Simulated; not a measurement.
**Band-structure calculation, with input and output: GaP**

The run: band-structure calculation of GaP (R3m, 2 atoms in the cell). Method and program: DFT, PBE, plane waves, PAW, no spin polarisation.

The structure was built on a prototype by a generator. The geometry comes from this level: r2SCAN (a point of a series of strains). It belongs to a series of runs on one base structure; here: epitaxial_111 strain -4.0%. Figures and captions count atoms from 1; the log counts them from 0 in places.

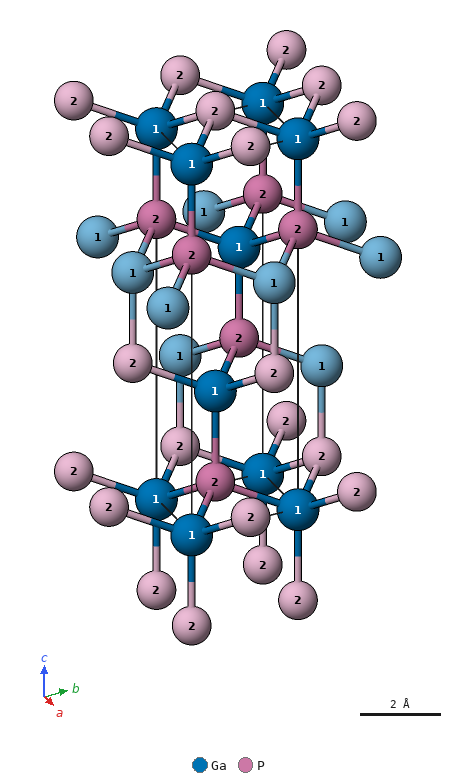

Figure 1. The input geometry (ball-and-stick view of the cell 3 times as large as that of the calculation, set on its symmetry axes, seen slightly off an axis; neighbours outside the cell are drawn fainter; atoms are numbered from 1 in the order of the input).

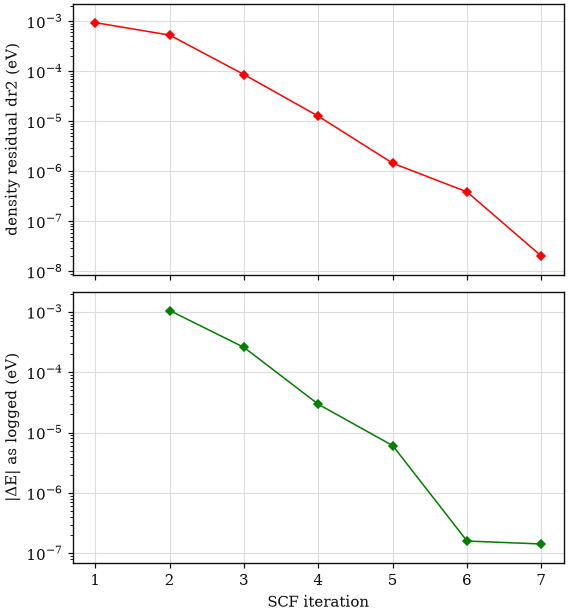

Figure 2. Convergence of the self-consistent field: density residual dr2 and size of the energy change against the SCF iteration. The residual falls at every step.

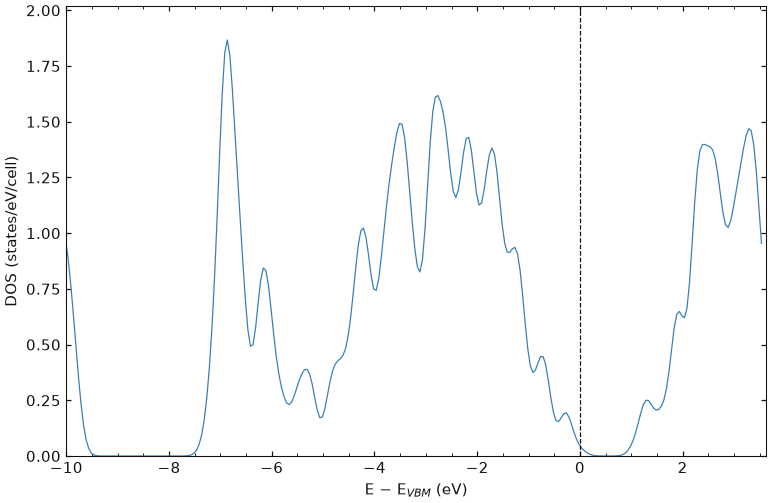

Figure 3. Density of states (the curve is built from the levels of the k mesh with Gaussians 0.3 eV wide, which also blur the band edges), with energies from the valence-band top. There is a gap of 1.08 eV on the k-point mesh. Small ripples come from the finite k-point mesh.

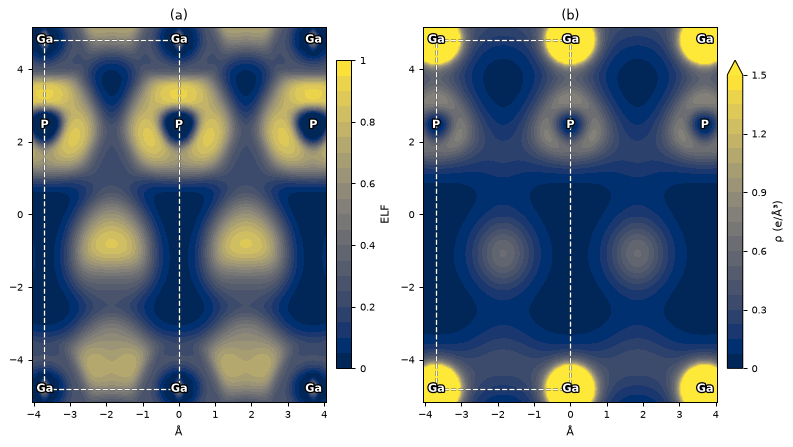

Figure 4. (a) ELF; (b) valence charge density (pseudo) on the (100) plane of the conventional cell. Ga–P (2.35 Å): ρ is about 0.55 e/Å³ halfway; the ELF is about 0.75 at the midpoint. Away from the nuclei the density in this plane falls to 0.02 e/Å³ at its lowest. The strong features right at Ga lie inside the PAW spheres (semicore, d or f shells) and say nothing about bonding. Core electrons are frozen (PAW), so the fields are smoothed inside the atomic spheres.

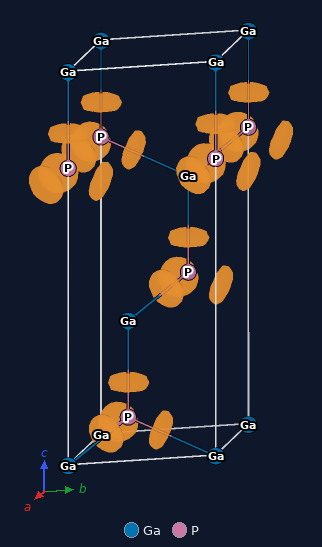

Figure 5. Isosurface of the ELF at 0.85 (orange), seen slightly off an axis. Core shells and regions of very low density are left out. Sticks mark near contacts. The outline is the cell set on symmetry axes. The ELF exceeds this value in twelve lobes of the valence shell of P pointing towards Ga, counted in one cell of 6 atoms. Along the contacts the grid gives the following. Ga–P (2.35 Å): the ELF is about 0.75 at the midpoint.

The input that produced these results follows, with the program's output.

**Input file**
```yaml
crystal:
  lattice:
    - [0.1058922106, 2.7222755265, 2.7222755265]
    - [2.7222755265, 0.1058922106, 2.7222755265]
    - [2.7222755265, 2.7222755265, 0.1058922106]
  atoms:
    - { symbol: Ga, position: [0.0028699231, 0.0028699231, 0.0028699231] }
    - { symbol: P, position: [0.2471300769, 0.2471300769, 0.2471300769] }
kpoints:
  mp_grid: { grid: [8, 8, 8] }
  band_path:
    path:
      - [0.0, 0.0, 0.0]
      - [-0.5, -0.5, 0.0]
      - [-0.375, -0.375, 0.25]
      - [-0.375, 0.0, 0.375]
      - [0.0, 0.0, 0.5]
      - [-0.5, -0.25, 0.25]
      - [0.0, 0.5, 0.5]
    npoints: 1
hamiltonian:
  xc: pbe
scf:
  occupations: { method: fermi_dirac, width: 0.02 }
  n_extra_bands: 4
output:
  forces: true
  stress: true
  eigenvalues: true
  write_density: true
  write_potential: true
  elf: true
  volumetric_format: npy
```

Command:
```bash
dft run input.yaml --threads 2 --pin off --max-ram 29491MiB --backend cpu --events-out ev --progress --plain --runs-dir out
```

**Output**
```
scf.n_extra_bands = 4 over 9 filled bands (N_el = 18.0): the run solves 13 bands
Engine: dft, x86_64-unknown-linux-gnu
Pseudopotentials: kind: paw
Pseudopotential: Ga, paw, valence charge 13, recommended cutoff 420 eV (normal), Ga.paw
Pseudopotential: P, paw, valence charge 5, recommended cutoff 420 eV (normal), P.paw
Functional definition: PBE
  parameter kappa = 0.804
  parameter beta = 0.06672455060314922
  exchange = pbe_x(kappa = kappa, mu = beta*pi^2/3)
  correlation = pbe_c(beta = beta)
Crystal: 2 atoms, lattice volume = 37.995 Å³
Basis set: ecut = 420 eV, 749 PW (Γ), exchange–correlation on 54×54×54 points (8 copies of the dense FFT grid, shifted against one another)
Bands: 13, of which v1, the nominal top of the filled ones, is band 9 counted from 1 (8 counted from 0)
Symmetry: 6 space group operations
Space group: R3m (ITA 160), of the structure as read, at distance tolerance 3.4e-5 Å
k-points: 65 of 512 (time reversal used)
Non-local potential: Ga, projectors of the file, l = 0: 2, l = 1: 2, l = 2: 3, l = 3: 1
Non-local potential: P, projectors of the file, l = 0: 2, l = 1: 2, l = 2: 2
PAW form: soft (Blöchl's): semilocal exchange-correlation on the pseudo side does not see the compensation charge
PAW one-centre angular grid: Ga, 590 points (default); XC on 64 Gauss nodes
PAW one-centre angular grid: P, 110 points (default); XC on 64 Gauss nodes
Initial density: superposition of atomic densities (neutral atoms: chi_scale 0, normalization atom), corrected by the library's trained network
Initial wavefunctions: pseudopotential atomic-orbital guess
Functional: x = pbe(κ = 0.804, μ = 0.2195149727645171), c = pbe(β = 0.06672455060314922)
SCF iter   1: F=—  HF=-4539.423103 eV  |F-HF|=—  |Δ(HF+E_count)|=         —  Δρ=1.48e-3  dr2=9.43e-4  ethr=1.77e-3  ⟨swp⟩=6.2  Hψ=5711  notcnv=0
preconditioner: auto → none  [insulator: Δε(μ)=1.069 eV  Ē_g=15.778 eV  σ=0.020 eV  W_gap=1.00  n_scr=14 (ndim 8)  ℏωp=25.6 eV  f_vac=0.005  D(μ)=0.00/eV (n_scr^D=0)  ε∞_Penn≈3.6]
SCF iter   2: F=—  HF=-4539.422056 eV  |F-HF|=—  |Δ(HF+E_count)|=   1.05e-3  Δρ=1.56e-3  dr2=5.31e-4  ethr=5.24e-6  ⟨swp⟩=2.7  Hψ=2292  notcnv=0
SCF iter   3: F=—  HF=-4539.421798 eV  |F-HF|=—  |Δ(HF+E_count)|=   2.57e-4  Δρ=6.66e-4  dr2=8.64e-5  ethr=2.95e-6  ⟨swp⟩=2.0  Hψ=1622  notcnv=0
SCF iter   4: F=—  HF=-4539.421827 eV  |F-HF|=—  |Δ(HF+E_count)|=   2.94e-5  Δρ=2.51e-4  dr2=1.27e-5  ethr=4.80e-7  ⟨swp⟩=2.0  Hψ=1446  notcnv=0
SCF iter   5: F=—  HF=-4539.421821 eV  |F-HF|=—  |Δ(HF+E_count)|=   6.08e-6  Δρ=7.18e-5  dr2=1.46e-6  ethr=7.04e-8  ⟨swp⟩=2.1  Hψ=1304  notcnv=0
SCF iter   6: F=—  HF=-4539.421821 eV  |F-HF|=—  |Δ(HF+E_count)|=   1.60e-7  Δρ=4.59e-5  dr2=3.90e-7  ethr=8.11e-9  ⟨swp⟩=2.7  Hψ=1302  notcnv=0
SCF iter   7: F=-4539.421821 eV  HF=-4539.421821 eV  |F-HF|=2.31e-8  |Δ(HF+E_count)|=   1.43e-7  Δρ=1.07e-5  dr2=2.03e-8  ethr=5.56e-10  ⟨swp⟩=9.9  Hψ=6778  notcnv=0
SCF 1 converged in 7 iterations: F = -4539.421821 eV  dr2 = 2.03e-8
  Residual-converged pass: ⟨swp⟩=1.1  Hψ=1114  notcnv=0  max |occ|·‖R‖ = 7.0e-9 eV (tolerance 1.0e-8 eV)  dr2=2.03e-8  dr2_onsite=1.28e-8  max |Δocc| = 8.9e-24
  greatest PAW one-centre occupation: 0.994 electrons in one spin orbital (limit 2), on the Ga atom at site 0 (counted from 0), in its partial waves of l = 2
NSCF: frozen V_eff on 7 k-points
SCF converged after 7 iterations
Free energy (F): -4539.421821 eV
Harris-Foulkes:  -4539.421821 eV  (|F-HF|=2.31e-8)
Internal energy: -4539.421821 eV  (E = F + TS)
E sigma→0 (E₀):  -4539.421821 eV
Fermi energy:    8.648079 eV
--- Per-component energies (eV) ---
  E_band       = -46.158013
  E_kinetic    = 188.385632
  E_local      = -2157.479051  (includes V_loc(G=0)·N_el)
  E_nonlocal   = 458.839199
  E_hartree    = 1001.256840
  E_xc         = -131.826551
  E_vxc        = -120.406977  (∫ρ·V_xc dr)
  E_paw        = -2557.871342  (= ΣΔE_a)
  E_vpaw       = -418.002118  (= ΣTr[D̂ρ^β])
  E_aug_tail   = -0.000113  (compensation charges beyond the density's cutoff)
  E_ewald      = -1340.726434
  E_smearing   = -0.000000  (= −TS)
  E_closure    = 0.000000  (closes the sum)
  Σ components = -4539.421821   (vs F -4539.421821, Δ=0.00e0)
--- Forces (eV/Å), atoms counted from 1 ---
  atom   1  Ga     0.02390229     0.02390229     0.02390229
  atom   2  P     -0.02390147    -0.02390147    -0.02390147
  max |Σ_I F_I| component: 8.27e-7 eV/Å
--- Stress (GPa, compression-positive) ---
        8.877262      -3.000308      -3.000308
       -3.000308       8.877262      -3.000308
       -3.000308      -3.000308       8.877262
  P = ⅓ Tr σ = 8.8773 GPa (88.773 kbar)
--- Band table (eV; the first three rows and the last of 65) ---
  k-point 0: bands = ["-6.7387", "-6.7387", "-6.7371", "-6.6184", "-6.6184", "-5.0677", "7.5313", "8.1125", "8.1125", "9.9514", "11.6557", "12.0384", "12.0384"]
  k-point 1: bands = ["-6.7596", "-6.7325", "-6.7306", "-6.6193", "-6.6179", "-4.8390", "6.4028", "7.3650", "7.8304", "10.3555", "11.9298", "12.4100", "12.8478"]
  k-point 2: bands = ["-6.8025", "-6.7196", "-6.7174", "-6.6195", "-6.6143", "-4.1921", "4.0250", "6.9003", "7.3109", "10.0743", "12.4079", "12.8411", "14.6823"]
  k-point 64: bands = ["-6.8228", "-6.7127", "-6.7127", "-6.6122", "-6.6122", "-3.0551", "0.7655", "7.0347", "7.0347", "10.4193", "12.9285", "12.9285", "16.5700"]
```

**File rho_z.tsv**
```
# z_ang	rho[e/angstrom^3]
# format = dft-planar-average/11
# lattice	0.105892211	2.722275526	2.722275526
# lattice	2.722275526	0.105892211	2.722275526
# lattice	2.722275526	2.722275526	0.105892211
# sites	2
# site	31	0.015929345	0.015929345	0.015929345
# site	15	1.371681471	1.371681471	1.371681471
0.000000	1.554757e0
0.142642	1.453275e0
0.285284	1.133230e0
0.427926	8.007145e-1
0.570568	5.741140e-1
0.713210	4.489637e-1
0.855852	3.793083e-1
0.998494	3.333956e-1
1.141136	2.995435e-1
1.283778	2.742493e-1
1.426420	2.542893e-1
1.569062	2.354548e-1
1.711704	2.145479e-1
1.854346	1.915376e-1
1.996989	1.686840e-1
2.139631	1.488125e-1
2.282273	1.339855e-1
2.424915	1.250731e-1
2.567557	1.228734e-1
2.710199	1.286919e-1
2.852841	1.450521e-1
2.995483	1.772581e-1
3.138125	2.387291e-1
3.280767	3.614291e-1
3.423409	5.940853e-1
3.566051	9.546028e-1
3.708693	1.344383e0
```

**File v_z.tsv**
```
# z_ang	v_es[eV]	v_tot[eV]
# format = dft-planar-average/11
# xc	pbe
# density_cutoff_ev	1680
# datasets	Ga=:simpson_from_first_knot:soft	P=:simpson_from_first_knot:soft
# lattice	0.105892211	2.722275526	2.722275526
# lattice	2.722275526	0.105892211	2.722275526
# lattice	2.722275526	2.722275526	0.105892211
# sites	2
# site	31	0.015929345	0.015929345	0.015929345
# site	15	1.371681471	1.371681471	1.371681471
0.000000	1.488097e0	-1.013234e1
0.142642	2.513754e-1	-1.165276e1
0.285284	-1.082989e0	-1.314673e1
0.427926	-2.289135e0	-1.440696e1
0.570568	-3.135769e0	-1.520994e1
0.713210	-3.459922e0	-1.538242e1
0.855852	-3.190457e0	-1.485415e1
0.998494	-2.361194e0	-1.367204e1
1.141136	-1.098559e0	-1.196532e1
1.283778	4.471183e-1	-9.905735e0
1.426420	2.208185e0	-7.621911e0
1.569062	4.129158e0	-5.213695e0
1.711704	6.026308e0	-2.857269e0
1.854346	7.657418e0	-7.821045e-1
1.996989	8.844706e0	8.143131e-1
2.139631	9.560468e0	1.874092e0
2.282273	9.901923e0	2.468694e0
2.424915	9.943925e0	2.643270e0
2.567557	9.689436e0	2.392450e0
2.710199	9.095549e0	1.691699e0
2.852841	8.186932e0	5.464226e-1
2.995483	7.124261e0	-9.383863e-1
3.138125	6.069109e0	-2.595105e0
3.280767	5.099062e0	-4.257581e0
3.423409	4.210691e0	-5.835428e0
3.566051	3.373675e0	-7.300943e0
3.708693	2.511064e0	-8.695972e0
```

**Key numbers**

```csv
quantity,value
outcome,converged
space group (tolerance 0.01 Å),R3m (160)
electrons treated,18
free energy,−4539.4218 eV
Fermi energy,8.648 eV
gap on the k-point mesh,1.08 eV
pressure,8.88 GPa
largest force (length of the vector),0.041 eV/Å
hardware,"2 threads of AMD EPYC (Zen 3), 1656 GiB of memory available, shared host"
wall time,2 s (CPU time 3.8 s)
peak memory,0.48 GiB
```

The cell is under a pressure of 8.9 GPa at this level, so it is not at its equilibrium volume.
